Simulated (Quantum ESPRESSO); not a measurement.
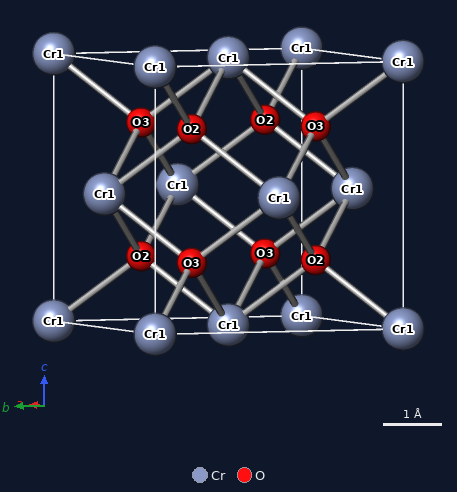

**Figure 1.** The structure (ball-and-stick view of the cell 4 times as large as that of the calculation, set on its symmetry axes, seen at an oblique angle; atoms are numbered from 1 in the order of the input).

# Projected density-of-states run, with input and output: CrO₂ (part 1 of 2)

The run: projected density-of-states run of CrO₂ (Fm-3m, 3 atoms in the cell). Method and program: Kohn-Sham DFT of a periodic cell, LDA, DFT+U, GBRV 1.5 LDA, spin-polarised (Quantum ESPRESSO 7.5).

The structure was built on a prototype by a generator; it need not be a known phase.

### The input
```
&CONTROL
  calculation = 'scf'
  prefix = 'pwscf'
  outdir = './tmp'
  pseudo_dir = './pseudo'
  tprnfor = .true.
  disk_io = 'low'
/
&SYSTEM
  ibrav = 0
  nat = 3
  ntyp = 2
  ecutwfc = 45
  ecutrho = 360
  nbnd = 23
  occupations = 'smearing'
  smearing = 'gaussian'
  degauss = 0.00367493
  nspin = 2
  starting_magnetization(1) = 0.1429
  starting_magnetization(2) = 0
  nosym = .true.
  starting_ns_eigenvalue(1,1,1) = 0
  starting_ns_eigenvalue(2,1,1) = 0
  starting_ns_eigenvalue(3,1,1) = 0
  starting_ns_eigenvalue(4,1,1) = 1
  starting_ns_eigenvalue(5,1,1) = 1
  starting_ns_eigenvalue(1,2,1) = 0
  starting_ns_eigenvalue(2,2,1) = 0
  starting_ns_eigenvalue(3,2,1) = 0
  starting_ns_eigenvalue(4,2,1) = 0
  starting_ns_eigenvalue(5,2,1) = 0
/
&ELECTRONS
  conv_thr = 1.2d-07
  electron_maxstep = 120
  mixing_beta = 0.3
  mixing_ndim = 12
/
ATOMIC_SPECIES
Cr    51.9961 cr_lda_v1.5.uspp.F.UPF
O     15.9990 o_lda_v1.2.uspp.F.UPF
CELL_PARAMETERS angstrom
   0.0000000000    2.3368421000    2.3368421000
   2.3368421000    0.0000000000    2.3368421000
   2.3368421000    2.3368421000    0.0000000000
ATOMIC_POSITIONS crystal
Cr     0.0000000000    0.0000000000    0.0000000000
O      0.2500000000    0.2500000000    0.2500000000
O      0.7500000000    0.7500000000    0.7500000000
K_POINTS automatic
5 5 5 0 0 0
HUBBARD {atomic}
U Cr-3d 6.0
```

### File pp_density.in
```
&INPUTPP
  prefix = 'pwscf'
  outdir = './tmp'
  filplot = 'density.dat'
  plot_num = 0
/
&PLOT
  nfile = 1
  filepp(1) = 'density.dat'
  iflag = 3
  output_format = 6
  fileout = 'density.cube'
/
```

### File pp_potential.in
```
&INPUTPP
  prefix = 'pwscf'
  outdir = './tmp'
  filplot = 'potential.dat'
  plot_num = 11
/
&PLOT
  nfile = 1
  filepp(1) = 'potential.dat'
  iflag = 3
  output_format = 6
  fileout = 'potential.cube'
/
```

### File pp_spin.in
```
&INPUTPP
  prefix = 'pwscf'
  outdir = './tmp'
  filplot = 'spin.dat'
  plot_num = 6
/
&PLOT
  nfile = 1
  filepp(1) = 'spin.dat'
  iflag = 3
  output_format = 6
  fileout = 'spin.cube'
/
```

### File nscf.in
```
&CONTROL
  calculation = 'nscf'
  prefix = 'pwscf'
  outdir = './tmp'
  pseudo_dir = './pseudo'
  disk_io = 'low'
/
&SYSTEM
  ibrav = 0
  nat = 3
  ntyp = 2
  ecutwfc = 45
  ecutrho = 360
  nbnd = 23
  occupations = 'tetrahedra_opt'
  nspin = 2
  starting_magnetization(1) = 0.1429
  starting_magnetization(2) = 0
  nosym = .true.
  starting_ns_eigenvalue(1,1,1) = 0
  starting_ns_eigenvalue(2,1,1) = 0
  starting_ns_eigenvalue(3,1,1) = 0
  starting_ns_eigenvalue(4,1,1) = 1
  starting_ns_eigenvalue(5,1,1) = 1
  starting_ns_eigenvalue(1,2,1) = 0
  starting_ns_eigenvalue(2,2,1) = 0
  starting_ns_eigenvalue(3,2,1) = 0
  starting_ns_eigenvalue(4,2,1) = 0
  starting_ns_eigenvalue(5,2,1) = 0
/
&ELECTRONS
  conv_thr = 1d-08
  electron_maxstep = 120
  mixing_beta = 0.3
  mixing_ndim = 12
/
ATOMIC_SPECIES
Cr    51.9961 cr_lda_v1.5.uspp.F.UPF
O     15.9990 o_lda_v1.2.uspp.F.UPF
CELL_PARAMETERS angstrom
   0.0000000000    2.3368421000    2.3368421000
   2.3368421000    0.0000000000    2.3368421000
   2.3368421000    2.3368421000    0.0000000000
ATOMIC_POSITIONS crystal
Cr     0.0000000000    0.0000000000    0.0000000000
O      0.2500000000    0.2500000000    0.2500000000
O      0.7500000000    0.7500000000    0.7500000000
K_POINTS automatic
8 8 8 0 0 0
HUBBARD {atomic}
U Cr-3d 6.0
```

### File projwfc.in
```
&PROJWFC
  prefix = 'pwscf'
  outdir = './tmp'
  filpdos = 'p'
  Emin = -2
  Emax = 23
  DeltaE = 0.05
/
```

Launch command:
```bash
OMP_NUM_THREADS=1 pw.x -in pw.in > pw.out
OMP_NUM_THREADS=1 pp.x -in pp_density.in > pp_density.out
OMP_NUM_THREADS=1 pp.x -in pp_potential.in > pp_potential.out
OMP_NUM_THREADS=1 pp.x -in pp_spin.in > pp_spin.out
OMP_NUM_THREADS=1 pw.x -in nscf.in > nscf.out
OMP_NUM_THREADS=1 projwfc.x -in projwfc.in > projwfc.out
```

### Output
```
This program is part of the open-source Quantum ESPRESSO suite
     for quantum simulation of materials; please cite
         "P. Giannozzi et al., J. Phys.:Condens. Matter 21 395502 (2009);
         "P. Giannozzi et al., J. Phys.:Condens. Matter 29 465901 (2017);
         "P. Giannozzi et al., J. Chem. Phys. 152 154105 (2020);
          URL
     in publications or presentations arising from this work. More details at

     G-vector sticks info
     --------------------
     sticks:   dense  smooth     PW     G-vecs:    dense   smooth      PW
     Sum         955     499    163                19795     6975    1291

     Using Slab Decomposition

     bravais-lattice index     =            0
     lattice parameter (alat)  =       6.2452  a.u.
     unit-cell volume          =     172.2323 (a.u.)^3
     number of atoms/cell      =            3
     number of atomic types    =            2
     number of electrons       =        26.00
     number of Kohn-Sham states=           23
     kinetic-energy cutoff     =      45.0000  Ry
     charge density cutoff     =     360.0000  Ry
     scf convergence threshold =      1.2E-07
     mixing beta               =       0.3000
     number of iterations used =           12  plain     mixing
     Exchange-correlation= SLA  PZ   NOGX NOGC
                           (   1   1   0   0   0   0   0)
     Hubbard projectors: atomic
     Hubbard parameters of DFT+U (Dudarev formulation) in eV:
     U(Cr-3d) =  6.0000

     Internal variables: lda_plus_u =T, lda_plus_u_kind = 0

     Internal variables: orbital_resolved =F, hub_pot_fix =F, apply_U = F

     celldm(1)=   6.245155  celldm(2)=   0.000000  celldm(3)=   0.000000
     celldm(4)=   0.000000  celldm(5)=   0.000000  celldm(6)=   0.000000

     crystal axes: (cart. coord. in units of alat)
               a(1) = (   0.000000   0.707107   0.707107 )
               a(2) = (   0.707107   0.000000   0.707107 )
               a(3) = (   0.707107   0.707107   0.000000 )

     reciprocal axes: (cart. coord. in units 2 pi/alat)
               b(1) = ( -0.707107  0.707107  0.707107 )
               b(2) = (  0.707107 -0.707107  0.707107 )
               b(3) = (  0.707107  0.707107 -0.707107 )

     PseudoPot. # 1 for Cr read from file:
     cr_lda_v1.5.uspp.F.UPF
     Pseudo is Ultrasoft + core correction, Zval = 14.0
     Generated by new atomic code, or converted to UPF format
     Using radial grid of  857 points,  6 beta functions with:
                l(1) =   0
                l(2) =   0
                l(3) =   1
                l(4) =   1
                l(5) =   2
                l(6) =   2
     Q(r) pseudized with  8 coefficients,  rinner =    0.950   0.950   0.950
                                                       0.950   0.950

     PseudoPot. # 2 for O  read from file:
     o_lda_v1.2.uspp.F.UPF
     Pseudo is Ultrasoft + core correction, Zval =  6.0
     Generated by new atomic code, or converted to UPF format
     Using radial grid of  737 points,  5 beta functions with:
                l(1) =   0
                l(2) =   0
                l(3) =   1
                l(4) =   1
                l(5) =   2
     Q(r) pseudized with  8 coefficients,  rinner =    0.900   0.900   0.900
                                                       0.900   0.900

     atomic species   valence    mass     pseudopotential
     Cr               14.00    51.99610     Cr( 1.00)
     O                 6.00    15.99900     O ( 1.00)

     Starting magnetic structure
     atomic species   magnetization
     Cr              0.143
     O               0.000

     No symmetry found

   Cartesian axes

     site n.     atom                  positions (alat units)
         1        Cr     tau(   1) = (   0.0000000   0.0000000   0.0000000  )
         2        O      tau(   2) = (   0.3535534   0.3535534   0.3535534  )
         3        O      tau(   3) = (   1.0606602   1.0606602   1.0606602  )

     number of k points=    63  Gaussian smearing, width (Ry)=  0.0037
                       cart. coord. in units 2pi/alat
        k(    1) = (   0.0000000   0.0000000   0.0000000), wk =   0.0080000
        k(    2) = (   0.1414214   0.1414214  -0.1414214), wk =   0.0160000
        k(    3) = (   0.2828427   0.2828427  -0.2828427), wk =   0.0160000
        k(    4) = (   0.1414214  -0.1414214   0.1414214), wk =   0.0160000
        k(    5) = (   0.2828427  -0.0000000   0.0000000), wk =   0.0160000
        k(    6) = (   0.4242641   0.1414214  -0.1414214), wk =   0.0160000
        k(    7) = (  -0.1414214  -0.4242641   0.4242641), wk =   0.0160000
        k(    8) = (   0.0000000  -0.2828427   0.2828427), wk =   0.0160000
        k(    9) = (   0.2828427  -0.2828427   0.2828427), wk =   0.0160000
        k(   10) = (   0.4242641  -0.1414214   0.1414214), wk =   0.0160000
        k(   11) = (   0.5656854  -0.0000000   0.0000000), wk =   0.0160000
        k(   12) = (   0.0000000  -0.5656854   0.5656854), wk =   0.0160000
        k(   13) = (   0.1414214  -0.4242641   0.4242641), wk =   0.0160000
        k(   14) = (  -0.1414214   0.1414214   0.1414214), wk =   0.0160000
        k(   15) = (  -0.0000000   0.2828427   0.0000000), wk =   0.0160000
        k(   16) = (   0.1414214   0.4242641  -0.1414214), wk =   0.0160000
        k(   17) = (  -0.4242641  -0.1414214   0.4242641), wk =   0.0160000
        k(   18) = (  -0.2828427   0.0000000   0.2828427), wk =   0.0160000
        k(   19) = (   0.0000000  -0.0000000   0.2828427), wk =   0.0160000
        k(   20) = (   0.1414214   0.1414214   0.1414214), wk =   0.0160000
        k(   21) = (   0.2828427   0.2828427   0.0000000), wk =   0.0160000
        k(   22) = (  -0.2828427  -0.2828427   0.5656854), wk =   0.0160000
        k(   23) = (  -0.1414214  -0.1414214   0.4242641), wk =   0.0160000
        k(   24) = (   0.1414214  -0.1414214   0.4242641), wk =   0.0160000
        k(   25) = (   0.2828427  -0.0000000   0.2828427), wk =   0.0160000
        k(   26) = (   0.4242641   0.1414214   0.1414214), wk =   0.0160000
        k(   27) = (  -0.1414214  -0.4242641   0.7071068), wk =   0.0160000
        k(   28) = (   0.0000000  -0.2828427   0.5656854), wk =   0.0160000
        k(   29) = (  -0.4242641   0.4242641  -0.1414214), wk =   0.0160000
        k(   30) = (  -0.2828427   0.5656854  -0.2828427), wk =   0.0160000
        k(   31) = (  -0.1414214   0.7071068  -0.4242641), wk =   0.0160000
        k(   32) = (  -0.7071068   0.1414214   0.1414214), wk =   0.0160000
        k(   33) = (  -0.5656854   0.2828427  -0.0000000), wk =   0.0160000
        k(   34) = (  -0.2828427   0.2828427   0.0000000), wk =   0.0160000
        k(   35) = (  -0.1414214   0.4242641  -0.1414214), wk =   0.0160000
        k(   36) = (   0.0000000   0.5656854  -0.2828427), wk =   0.0160000
        k(   37) = (  -0.5656854  -0.0000000   0.2828427), wk =   0.0160000
        k(   38) = (  -0.4242641   0.1414214   0.1414214), wk =   0.0160000
        k(   39) = (  -0.2828427   0.2828427   0.2828427), wk =   0.0160000
        k(   40) = (  -0.1414214   0.4242641   0.1414214), wk =   0.0160000
        k(   41) = (  -0.0000000   0.5656854   0.0000000), wk =   0.0160000
        k(   42) = (  -0.5656854   0.0000000   0.5656854), wk =   0.0160000
        k(   43) = (  -0.4242641   0.1414214   0.4242641), wk =   0.0160000
        k(   44) = (  -0.1414214   0.1414214   0.4242641), wk =   0.0160000
        k(   45) = (   0.0000000   0.2828427   0.2828427), wk =   0.0160000
        k(   46) = (   0.1414214   0.4242641   0.1414214), wk =   0.0160000
        k(   47) = (  -0.4242641  -0.1414214   0.7071068), wk =   0.0160000
        k(   48) = (  -0.2828427   0.0000000   0.5656854), wk =   0.0160000
        k(   49) = (   0.0000000  -0.0000000   0.5656854), wk =   0.0160000
        k(   50) = (   0.1414214   0.1414214   0.4242641), wk =   0.0160000
        k(   51) = (   0.2828427   0.2828427   0.2828427), wk =   0.0160000
        k(   52) = (  -0.2828427  -0.2828427   0.8485281), wk =   0.0160000
        k(   53) = (  -0.1414214  -0.1414214   0.7071068), wk =   0.0160000
        k(   54) = (  -0.5656854   0.5656854  -0.0000000), wk =   0.0160000
        k(   55) = (  -0.4242641   0.7071068  -0.1414214), wk =   0.0160000
        k(   56) = (  -0.2828427   0.8485281  -0.2828427), wk =   0.0160000
        k(   57) = (  -0.8485281   0.2828427   0.2828427), wk =   0.0160000
        k(   58) = (  -0.7071068   0.4242641   0.1414214), wk =   0.0160000
        k(   59) = (  -0.4242641   0.4242641   0.1414214), wk =   0.0160000
        k(   60) = (  -0.2828427   0.5656854   0.0000000), wk =   0.0160000
        k(   61) = (  -0.1414214   0.7071068  -0.1414214), wk =   0.0160000
        k(   62) = (  -0.7071068   0.1414214   0.4242641), wk =   0.0160000
        k(   63) = (  -0.5656854   0.2828427   0.2828427), wk =   0.0160000

     Dense  grid:    19795 G-vectors     FFT dimensions: (  40,  40,  40)

     Smooth grid:     6975 G-vectors     FFT dimensions: (  27,  27,  27)

     Check: negative core charge=   -0.000008
     Generating pointlists ...
     new r_m :   0.2526 (alat units)  1.5775 (a.u.) for type    1
     new r_m :   0.2526 (alat units)  1.5775 (a.u.) for type    2

     Initial potential from superposition of free atoms

     starting charge      25.0000, renormalised to      26.0000

     negative rho (up, down):  3.663E-04 2.738E-04

     STARTING HUBBARD OCCUPATIONS:

     =================== HUBBARD OCCUPATIONS ===================
     ------------------------ ATOM    1 ------------------------
     Tr[ns(  1)] (up, down, total) =   3.40000  0.00000  3.40000
     Atomic magnetic moment for atom   1 =   3.40000
     SPIN  1
     eigenvalues:
       0.680  0.680  0.680  0.680  0.680
     eigenvectors (columns):
       1.000  0.000  0.000  0.000  0.000
       0.000  1.000  0.000  0.000  0.000
       0.000  0.000  1.000  0.000  0.000
       0.000  0.000  0.000  1.000  0.000
       0.000  0.000  0.000  0.000  1.000
     occupation matrix ns (before diag.):
       0.680  0.000  0.000  0.000  0.000
       0.000  0.680  0.000  0.000  0.000
       0.000  0.000  0.680  0.000  0.000
       0.000  0.000  0.000  0.680  0.000
       0.000  0.000  0.000  0.000  0.680
     SPIN  2
     eigenvalues:
       0.000  0.000  0.000  0.000  0.000
     eigenvectors (columns):
       1.000  0.000  0.000  0.000  0.000
       0.000  1.000  0.000  0.000  0.000
       0.000  0.000  1.000  0.000  0.000
       0.000  0.000  0.000  1.000  0.000
       0.000  0.000  0.000  0.000  1.000
     occupation matrix ns (before diag.):
       0.000  0.000  0.000  0.000  0.000
       0.000  0.000  0.000  0.000  0.000
       0.000  0.000  0.000  0.000  0.000
       0.000  0.000  0.000  0.000  0.000
       0.000  0.000  0.000  0.000  0.000

     Number of occupied Hubbard levels =    3.4000

     Atomic wfc used for Hubbard projectors are NOT orthogonalized

     Starting wfcs are   18 randomized atomic wfcs +    5 random wfcs

     Self-consistent Calculation

     iteration #  1     ecut=    45.00 Ry     beta= 0.30
     Davidson diagonalization with overlap
     ethr =  1.00E-02,  avg # of iterations =  4.4

     =================== HUBBARD OCCUPATIONS ===================
     ------------------------ ATOM    1 ------------------------
     Tr[ns(  1)] (up, down, total) =   2.83716  0.56624  3.40340
     Atomic magnetic moment for atom   1 =   2.27093
     SPIN  1
     eigenvalues:
       0.323  0.323  0.323  0.935  0.935
     eigenvectors (columns):
      -0.000  0.000  0.000 -0.991 -0.134
      -0.410  0.884 -0.225  0.000  0.000
      -0.375  0.062  0.925  0.000 -0.000
       0.000 -0.000  0.000 -0.134  0.991
       0.831  0.464  0.306  0.000 -0.000
     occupation matrix ns (before diag.):
       0.935 -0.000 -0.000 -0.000 -0.000
      -0.000  0.323 -0.000  0.000  0.000
      -0.000 -0.000  0.323 -0.000  0.000
      -0.000  0.000 -0.000  0.935 -0.000
      -0.000  0.000  0.000 -0.000  0.323
     SPIN  2
     eigenvalues:
       0.051  0.051  0.154  0.154  0.154
     eigenvectors (columns):
       0.494 -0.870 -0.000  0.000  0.000
       0.000 -0.000 -0.199 -0.472 -0.859
      -0.000 -0.000  0.906  0.246 -0.345
      -0.870 -0.494 -0.000 -0.000 -0.000
      -0.000  0.000 -0.374  0.847 -0.378
     occupation matrix ns (before diag.):
       0.051 -0.000 -0.000  0.000  0.000
      -0.000  0.154  0.000  0.000  0.000
      -0.000  0.000  0.154 -0.000  0.000
       0.000  0.000 -0.000  0.051  0.000
       0.000  0.000  0.000  0.000  0.154

     Number of occupied Hubbard levels =    3.4034

     WARNING!!! Modifying starting ns matrices according to input values

     =================== HUBBARD OCCUPATIONS ===================
     ------------------------ ATOM    1 ------------------------
     Tr[ns(  1)] (up, down, total) =   2.00000  0.00000  2.00000
     Atomic magnetic moment for atom   1 =   2.00000
     SPIN  1
     eigenvalues:
      -0.000 -0.000  0.000  1.000  1.000
     eigenvectors (columns):
      -0.000 -0.000  0.000  0.467  0.884
      -1.000 -0.000 -0.000  0.000 -0.000
      -0.000  0.000  1.000 -0.000 -0.000
       0.000 -0.000  0.000  0.884 -0.467
      -0.000 -1.000  0.000 -0.000  0.000
     occupation matrix ns (before diag.):
       1.000 -0.000 -0.000  0.000 -0.000
      -0.000  0.000 -0.000  0.000 -0.000
      -0.000 -0.000  0.000 -0.000  0.000
       0.000  0.000 -0.000  1.000 -0.000
      -0.000 -0.000  0.000 -0.000  0.000
     SPIN  2
     eigenvalues:
       0.000  0.000  0.000  0.000  0.000
     eigenvectors (columns):
       1.000  0.000  0.000  0.000  0.000
       0.000  1.000  0.000  0.000  0.000
       0.000  0.000  1.000  0.000  0.000
       0.000  0.000  0.000  1.000  0.000
       0.000  0.000  0.000  0.000  1.000
     occupation matrix ns (before diag.):
       0.000  0.000  0.000  0.000  0.000
       0.000  0.000  0.000  0.000  0.000
       0.000  0.000  0.000  0.000  0.000
       0.000  0.000  0.000  0.000  0.000
       0.000  0.000  0.000  0.000  0.000

     Number of occupied Hubbard levels =    2.0000

     negative rho (up, down):  3.131E-04 4.904E-04

     total energy              =    -239.53557136 Ry
     estimated scf accuracy    <       1.93196095 Ry

     total magnetization       =     2.00 Bohr mag/cell
     absolute magnetization    =     2.48 Bohr mag/cell

     iteration #  2     ecut=    45.00 Ry     beta= 0.30
     Davidson diagonalization with overlap
     ethr =  7.43E-03,  avg # of iterations =  1.3

     negative rho (up, down):  1.918E-04 5.845E-04

     total energy              =    -239.63466791 Ry
     estimated scf accuracy    <       0.29854410 Ry

     total magnetization       =     2.00 Bohr mag/cell
     absolute magnetization    =     2.45 Bohr mag/cell

     iteration #  3     ecut=    45.00 Ry     beta= 0.30
     Davidson diagonalization with overlap
     ethr =  1.15E-03,  avg # of iterations =  1.0

     negative rho (up, down):  0.000E+00 2.627E-03

     total energy              =    -239.75616774 Ry
     estimated scf accuracy    <       0.14554412 Ry

     total magnetization       =     2.00 Bohr mag/cell
     absolute magnetization    =     2.52 Bohr mag/cell

     iteration #  4     ecut=    45.00 Ry     beta= 0.30
     Davidson diagonalization with overlap
     ethr =  5.60E-04,  avg # of iterations =  1.1

     negative rho (up, down):  0.000E+00 2.141E-03

     total energy              =    -239.73751676 Ry
     estimated scf accuracy    <       0.09478473 Ry

     total magnetization       =     2.00 Bohr mag/cell
     absolute magnetization    =     2.94 Bohr mag/cell

     iteration #  5     ecut=    45.00 Ry     beta= 0.30
     Davidson diagonalization with overlap
     ethr =  3.65E-04,  avg # of iterations =  1.9

     negative rho (up, down):  0.000E+00 3.623E-03

     total energy              =    -239.72908492 Ry
     estimated scf accuracy    <       0.22683883 Ry

     total magnetization       =     2.00 Bohr mag/cell
     absolute magnetization    =     2.66 Bohr mag/cell

     iteration #  6     ecut=    45.00 Ry     beta= 0.30
     Davidson diagonalization with overlap
     ethr =  3.65E-04,  avg # of iterations =  1.1

     negative rho (up, down):  0.000E+00 3.924E-03

     total energy              =    -239.79204082 Ry
     estimated scf accuracy    <       0.03802425 Ry

     total magnetization       =     2.00 Bohr mag/cell
     absolute magnetization    =     3.19 Bohr mag/cell

     iteration #  7     ecut=    45.00 Ry     beta= 0.30
     Davidson diagonalization with overlap
     ethr =  1.46E-04,  avg # of iterations =  1.1
```

The Quantum ESPRESSO run behind this (3 atoms in its input) took 2.5 min of wall time on one thread of Arm Neoverse V2. The host was shared, so the time is rough.
